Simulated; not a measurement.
A series of calculations on H6C3F4

### Relaxation

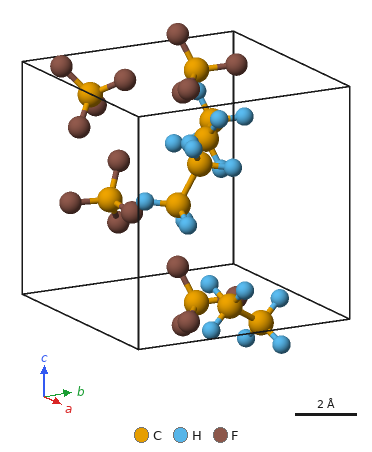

An amorphous cell of composition H₆C₃F₄, before the relaxation. A ball-and-stick model of the cell of the calculation, seen from a free direction.

The cell holds 3 C2H6 + 3 CF4. The run prepares the start of a later molecular dynamics calculation, from a guessed geometry.

Level of theory: DFT r2SCAN-D3(BJ), scalar-relativistic, plane waves, PAW.

Input
```yaml
accuracy: low
crystal:
  lattice:
    - [7.905663, 0.0, 0.0]
    - [0.0, 7.905663, 0.0]
    - [0.0, 0.0, 7.905663]
  atoms:
    - { symbol: C, position: [0.8304765, 0.6736648, -0.0130912] }
    - { symbol: C, position: [0.8587385, 0.5108918, 0.0863478] }
    - { symbol: H, position: [0.9432436, 0.7084594, -0.0850778] }
    - { symbol: H, position: [0.7260211, 0.6600366, -0.102604] }
    - { symbol: H, position: [0.8001941, 0.7790356, 0.071106] }
    - { symbol: H, position: [0.7459713, 0.4760971, 0.1583345] }
    - { symbol: H, position: [0.8890209, 0.4055209, 0.0021507] }
    - { symbol: H, position: [0.9631938, 0.52452, 0.1758607] }
    - { symbol: C, position: [0.8488201, 0.3736647, 0.7122126] }
    - { symbol: C, position: [0.8350194, 0.2786628, 0.544982] }
    - { symbol: H, position: [0.9096933, 0.496574, 0.69498] }
    - { symbol: H, position: [0.7240815, 0.3959248, 0.7674754] }
    - { symbol: H, position: [0.923414, 0.3023485, 0.8041851] }
    - { symbol: H, position: [0.7741462, 0.1557536, 0.5622146] }
    - { symbol: H, position: [0.7604256, 0.3499791, 0.4530095] }
    - { symbol: H, position: [0.959758, 0.2564028, 0.4897193] }
    - { symbol: C, position: [-0.0560462, 0.9293807, 0.6105341] }
    - { symbol: C, position: [0.0982728, 0.816959, 0.5835361] }
    - { symbol: H, position: [-0.1227826, 0.8955612, 0.7267739] }
    - { symbol: H, position: [-0.0198692, 1.0624596, 0.6200437] }
    - { symbol: H, position: [-0.1454523, 0.9175163, 0.5057725] }
    - { symbol: H, position: [0.1650092, 0.8507785, 0.4672964] }
    - { symbol: H, position: [0.1876789, 0.8288234, 0.6882977] }
    - { symbol: H, position: [0.0620958, 0.6838801, 0.5740266] }
    - { symbol: C, position: [0.4611541, 0.57114, 0.9982069] }
    - { symbol: F, position: [0.5222669, 0.7267262, 1.0163276] }
    - { symbol: F, position: [0.389231, 0.5220712, 1.1420455] }
    - { symbol: F, position: [0.3467104, 0.5698707, 0.8750353] }
    - { symbol: F, position: [0.5864081, 0.4658918, 0.9594193] }
    - { symbol: C, position: [0.4021029, 0.1008916, 0.940143] }
    - { symbol: F, position: [0.5097808, 0.2059766, 1.0151953] }
    - { symbol: F, position: [0.3264059, 0.0058038, 1.056326] }
    - { symbol: F, position: [0.2864689, 0.1895923, 0.8562909] }
    - { symbol: F, position: [0.4857559, 0.0021939, 0.83276] }
    - { symbol: C, position: [0.2636779, 0.2698035, 0.4339756] }
    - { symbol: F, position: [0.2191243, 0.107711, 0.430626] }
    - { symbol: F, position: [0.1882523, 0.3512806, 0.3077113] }
    - { symbol: F, position: [0.2168449, 0.3377853, 0.5804522] }
    - { symbol: F, position: [0.4304899, 0.2824372, 0.4171131] }
basis:
  ecutwfc: 500.0
kpoints:
  mp_grid: { grid: [1, 1, 1] }
hamiltonian:
  xc: r2scan
  dispersion: d3bj
scf:
  occupations: { method: fermi_dirac, width: 0.02 }
  lower_state_search: "off"
relax:
  f_tol: 0.3
  max_steps: 15
  adjacent_minimum: "off"
```

Launched with:
```bash
dft run input.yaml --threads 2 --pin off --max-ram 5120MiB --backend cpu --events-out ev --progress --plain --runs-dir out
```

**Predict the outcome.**

H15 moves most: 1.25 Å along [−1 2 2]. By element the largest moves are H 1.25 Å, F 1.14 Å, C 0.69 Å. The cell stays as it was. Some distances before and after: C25–F26 1.329 → 1.324 Å. Over 10 accepted moves (11 points after the start) the energy falls by 58.4 meV per atom. The largest force component left free by the constraints goes from 1.9 to 0.23 eV/Å. 1 step only repeated the SCF at the same geometry. The forces were under the threshold at step 5 (counted from 0), but the run went on from there. Cost: 80 s on 2 threads of AMD EPYC 9R14 (Zen 4), on a shared host, peak memory 0.9 GiB.

Final geometry:

```
CELL_PARAMETERS angstrom
7.90566 0.00000 0.00000
0.00000 7.90566 0.00000
0.00000 0.00000 7.90566
ATOMIC_POSITIONS crystal
C 0.90020 0.69475 0.02004
C 0.89252 0.55585 0.15349
H 0.02391 0.69936 0.95923
H 0.80690 0.67425 0.92061
H 0.87608 0.81920 0.07521
H 0.76842 0.54963 0.21348
H 0.91829 0.43178 0.09855
H 0.98516 0.57678 0.25328
C 0.87222 0.32037 0.74423
C 0.78744 0.33691 0.57172
H 0.96276 0.42228 0.76612
H 0.77911 0.32539 0.84633
H 0.94064 0.20059 0.75579
H 0.69985 0.23269 0.54904
H 0.71604 0.45519 0.56163
H 0.87984 0.33569 0.46885
C 0.95330 0.88888 0.53603
C 0.10452 0.76946 0.52966
H 0.89413 0.88783 0.66112
H 0.99096 0.01957 0.50897
H 0.85676 0.85346 0.44295
H 0.16297 0.76969 0.40434
H 0.20134 0.80638 0.62131
H 0.06702 0.63915 0.55843
C 0.41537 0.60891 0.00342
F 0.49805 0.74677 0.05059
F 0.29263 0.57797 0.11279
F 0.34983 0.63208 0.85100
F 0.52100 0.47936 0.99892
C 0.32807 0.09535 0.94047
F 0.44986 0.11563 0.05338
F 0.21438 0.98706 0.99926
F 0.25415 0.24247 0.91085
F 0.39353 0.03599 0.79814
C 0.30780 0.25118 0.40418
F 0.36277 0.09474 0.43146
F 0.18510 0.24822 0.28997
F 0.24835 0.31560 0.54709
F 0.43455 0.34564 0.34776
```

After the run, drawn alike:

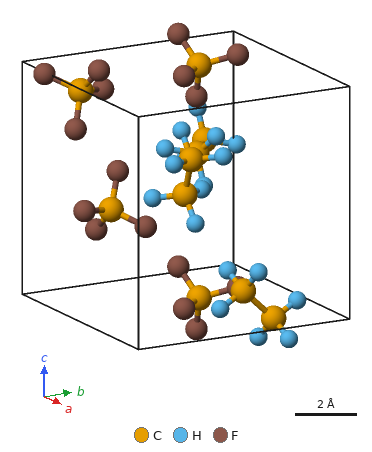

Limits of the set-up: the program's low-accuracy preset was used; the periodic images lie only 7.9 Å apart, so the values are limited by the cell's size.

### Dynamics

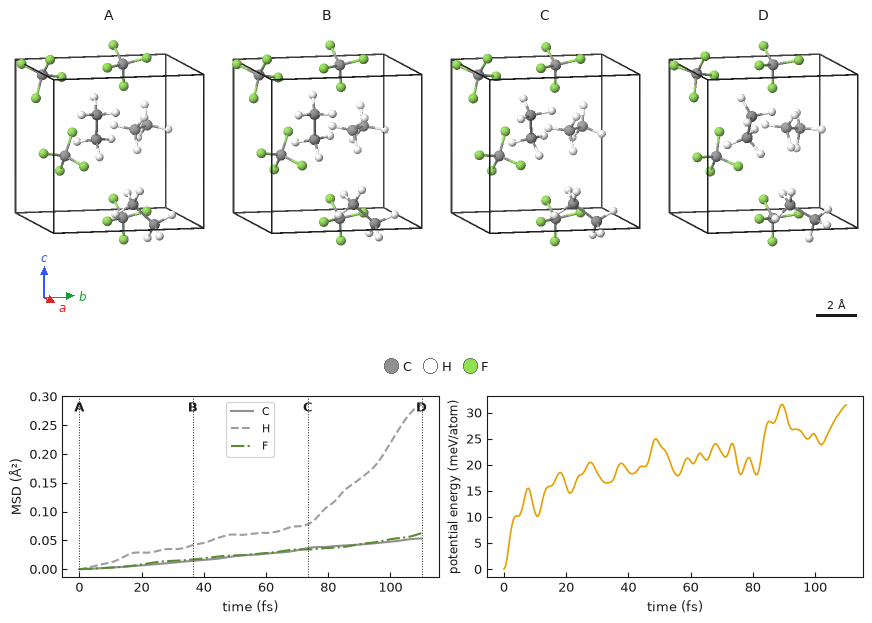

A Born-Oppenheimer molecular dynamics run of a periodic cell with 3 C2H6 + 3 CF4 at 1.19 g/cm³, 110 fs long. Frames (A at 0 fs, B at 36 fs, C at 74 fs, D at 110 fs) and the history of the run. A ball-and-stick model of the simulation cell, seen slightly off an axis.

Level of theory: DFT r2SCAN-D3(BJ), scalar-relativistic, plane waves, PAW. Set-up: plane-wave cutoff 500 eV; k-point mesh 1 × 1 × 1; Fermi-Dirac smearing 0.02 eV; low-accuracy preset; Langevin thermostat (NVT); set temperature 250 K; time step 0.5 fs; friction 0.02 per fs.

Input file:
```yaml
accuracy: low
crystal:
  lattice:
    - [7.905663, 0.0, 0.0]
    - [0.0, 7.905663, 0.0]
    - [0.0, 0.0, 7.905663]
  atoms:
    - { symbol: C, position: [0.90019813, 0.6947509, 0.02003908] }
    - { symbol: C, position: [0.89252314, 0.55584548, 0.15349298] }
    - { symbol: H, position: [1.02390692, 0.69935848, -0.0407683] }
    - { symbol: H, position: [0.80689814, 0.6742532, -0.07938547] }
    - { symbol: H, position: [0.8760789, 0.81920368, 0.0752146] }
    - { symbol: H, position: [0.76842338, 0.54963352, 0.21347945] }
    - { symbol: H, position: [0.91828533, 0.43177652, 0.09855399] }
    - { symbol: H, position: [0.98516023, 0.57677511, 0.2532836] }
    - { symbol: C, position: [0.87221692, 0.32036715, 0.74423377] }
    - { symbol: C, position: [0.78743701, 0.33691013, 0.57172379] }
    - { symbol: H, position: [0.96275703, 0.42227674, 0.76612128] }
    - { symbol: H, position: [0.77911447, 0.32539399, 0.84633159] }
    - { symbol: H, position: [0.94063673, 0.20059117, 0.75579453] }
    - { symbol: H, position: [0.69984538, 0.23269093, 0.54903644] }
    - { symbol: H, position: [0.71604206, 0.45518657, 0.56162678] }
    - { symbol: H, position: [0.879844, 0.33569101, 0.46885063] }
    - { symbol: C, position: [-0.04670439, 0.88887782, 0.53603065] }
    - { symbol: C, position: [0.10452401, 0.76945609, 0.52966058] }
    - { symbol: H, position: [-0.10587153, 0.88782542, 0.66112129] }
    - { symbol: H, position: [-0.00904211, 1.0195667, 0.5089707] }
    - { symbol: H, position: [-0.14323614, 0.85346357, 0.44294644] }
    - { symbol: H, position: [0.16297431, 0.769692, 0.40434283] }
    - { symbol: H, position: [0.20134033, 0.80637663, 0.62131134] }
    - { symbol: H, position: [0.06702079, 0.63915225, 0.5584323] }
    - { symbol: C, position: [0.41536707, 0.60890618, 1.00341503] }
    - { symbol: F, position: [0.49804776, 0.74676783, 1.05059334] }
    - { symbol: F, position: [0.2926327, 0.57796872, 1.11278581] }
    - { symbol: F, position: [0.34983487, 0.63208431, 0.8509987] }
    - { symbol: F, position: [0.52099728, 0.47935904, 0.99891844] }
    - { symbol: C, position: [0.32806602, 0.09534721, 0.9404688] }
    - { symbol: F, position: [0.44985534, 0.11562877, 1.05338445] }
    - { symbol: F, position: [0.21437922, -0.01294091, 0.99926007] }
    - { symbol: F, position: [0.2541487, 0.24246822, 0.91084814] }
    - { symbol: F, position: [0.39352819, 0.03598932, 0.79814254] }
    - { symbol: C, position: [0.30779901, 0.25117802, 0.40417871] }
    - { symbol: F, position: [0.36276894, 0.0947371, 0.43145956] }
    - { symbol: F, position: [0.18510328, 0.24822268, 0.28996666] }
    - { symbol: F, position: [0.24834663, 0.31560281, 0.54708723] }
    - { symbol: F, position: [0.43455046, 0.34563663, 0.34776183] }
basis:
  ecutwfc: 500.0
kpoints:
  mp_grid: { grid: [1, 1, 1] }
hamiltonian:
  xc: r2scan
  dispersion: d3bj
scf:
  occupations: { method: fermi_dirac, width: 0.02 }
  lower_state_search: "off"
md:
  timestep: 0.5
  n_steps: 220
  ensemble: nvt_langevin
  temperature: 250.0
  initial_velocities: maxwell_boltzmann
  seed: 142981
  friction: 0.02
```

Launched with:
```bash
dft run input.yaml --threads 2 --pin off --max-ram 5120MiB --backend cpu --events-out ev --progress --plain --runs-dir out
```

### What do the frames and curves show?

Root-mean-square distances from the starting positions over the second half, with the common drift of all atoms taken out: H 0.37 Å, F 0.20 Å, C 0.20 Å. The heavy atoms stay within a fraction of a molecule's size of their starting places; so short a run doesn't tell a liquid from a solid. The mean temperature in the second half is 244 K (standard deviation 28 K). The temperature is still climbing (183 K in the second quarter, 251 K in the last), so the run isn't equilibrated. The potential energy still changes at the end, so equilibrium isn't shown. The potential energy in the second half lies on average 24.1 meV per atom above the first frame.

Limits of the set-up: the program's low-accuracy preset was used; the periodic images lie only 7.9 Å apart, so the values are limited by the cell's size.

### Dynamics

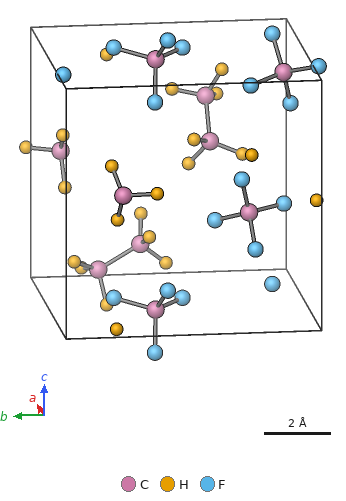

Starting frame of a dynamics run of a periodic cell with 3 C2H6 + 3 CF4 at 1.19 g/cm³. It starts from the last geometry of an earlier run, with fresh velocities. The picture is a ball-and-stick view of the simulation cell, seen from a free direction.

The calculation used an electronic-structure code, DFT r2SCAN-D3(BJ), scalar-relativistic, plane waves, PAW.

Input
```yaml
accuracy: low
crystal:
  lattice:
    - [7.905663, 0.0, 0.0]
    - [0.0, 7.905663, 0.0]
    - [0.0, 0.0, 7.905663]
  atoms:
    - { symbol: C, position: [0.90111363, 0.74993267, 0.04768682] }
    - { symbol: C, position: [0.89105749, 0.5867878, 0.14701664] }
    - { symbol: H, position: [1.02369029, 0.79915656, 0.02677141] }
    - { symbol: H, position: [0.85111183, 0.72419315, -0.08125212] }
    - { symbol: H, position: [0.82776482, 0.85426105, 0.10028617] }
    - { symbol: H, position: [0.76833825, 0.56820444, 0.2044693] }
    - { symbol: H, position: [0.91087711, 0.48381412, 0.06353089] }
    - { symbol: H, position: [0.98647053, 0.57137109, 0.24481036] }
    - { symbol: C, position: [0.88601614, 0.33162331, 0.73193349] }
    - { symbol: C, position: [0.77137875, 0.33066809, 0.57845997] }
    - { symbol: H, position: [0.90340494, 0.46101884, 0.75927162] }
    - { symbol: H, position: [0.83856293, 0.27473143, 0.84739032] }
    - { symbol: H, position: [1.0047499, 0.2729044, 0.70969171] }
    - { symbol: H, position: [0.742266, 0.20729487, 0.53052076] }
    - { symbol: H, position: [0.66216626, 0.4079279, 0.61464497] }
    - { symbol: H, position: [0.83024571, 0.40629751, 0.47761103] }
    - { symbol: C, position: [-0.0391435, 0.88937025, 0.51229113] }
    - { symbol: C, position: [0.10507776, 0.76152999, 0.53931047] }
    - { symbol: H, position: [-0.14436072, 0.89497656, 0.60086111] }
    - { symbol: H, position: [0.0394345, 1.0140502, 0.51122603] }
    - { symbol: H, position: [-0.08597577, 0.87873441, 0.37698423] }
    - { symbol: H, position: [0.1892793, 0.77266708, 0.42235714] }
    - { symbol: H, position: [0.2022586, 0.79328808, 0.63425261] }
    - { symbol: H, position: [0.04706614, 0.63648255, 0.55691596] }
    - { symbol: C, position: [0.42760168, 0.59099697, 0.99888898] }
    - { symbol: F, position: [0.50119314, 0.74464051, 1.03288935] }
    - { symbol: F, position: [0.29734232, 0.56110983, 1.10543158] }
    - { symbol: F, position: [0.37490988, 0.60042295, 0.84006368] }
    - { symbol: F, position: [0.54096135, 0.47008057, 1.01409101] }
    - { symbol: C, position: [0.35885158, 0.09961346, 0.94823256] }
    - { symbol: F, position: [0.46815774, 0.12852627, 1.07549743] }
    - { symbol: F, position: [0.2566893, -0.02397525, 0.99231438] }
    - { symbol: F, position: [0.2696449, 0.23992287, 0.92107508] }
    - { symbol: F, position: [0.43194944, 0.06226312, 0.80451255] }
    - { symbol: C, position: [0.32703502, 0.23876247, 0.4002818] }
    - { symbol: F, position: [0.40956383, 0.09103253, 0.4102428] }
    - { symbol: F, position: [0.19460233, 0.23177284, 0.28455013] }
    - { symbol: F, position: [0.2580746, 0.2765218, 0.54994356] }
    - { symbol: F, position: [0.43633307, 0.3567956, 0.34616138] }
basis:
  ecutwfc: 500.0
kpoints:
  mp_grid: { grid: [1, 1, 1] }
hamiltonian:
  xc: r2scan
  dispersion: d3bj
scf:
  occupations: { method: fermi_dirac, width: 0.02 }
  lower_state_search: "off"
md:
  timestep: 0.5
  n_steps: 320
  ensemble: nvt_langevin
  temperature: 250.0
  initial_velocities: maxwell_boltzmann
  seed: 835140
  friction: 0.05
```

Launched with:
```bash
dft run input.yaml --threads 2 --pin off --max-ram 5120MiB --backend cpu --events-out ev --progress --plain --runs-dir out
```

Predict how the run goes.

Over the second half the temperature averages 233 K (spread ±23 K). The potential energy in the second half lies on average 6.2 meV per atom below the first frame. In the second half of the run the atoms are, in the root-mean-square, this far from where they began (common drift taken out): H 0.49 Å, C 0.21 Å, F 0.20 Å. The heavy atoms stay within a fraction of a molecule's size of their starting places; so short a run doesn't tell a liquid from a solid.

Along the run (each row but the first and the last is the mean over the interval that it begins):

```
time (fs)  potential energy (meV/atom)  T (K)
      0.0                          0.0    244
     20.0                         -7.2    220
     40.0                         -8.8    193
     60.0                         -5.2    234
     80.0                         -6.7    241
    100.0                         -5.6    240
    120.0                         -7.3    216
    140.0                         -5.5    235
    160.0                         -3.5    237
```

The paths of the atoms:

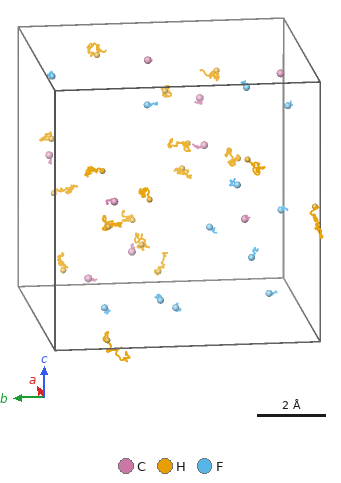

Limits of the set-up: the program's low-accuracy preset was used; the periodic images lie only 7.9 Å apart, so the values are limited by the cell's size.
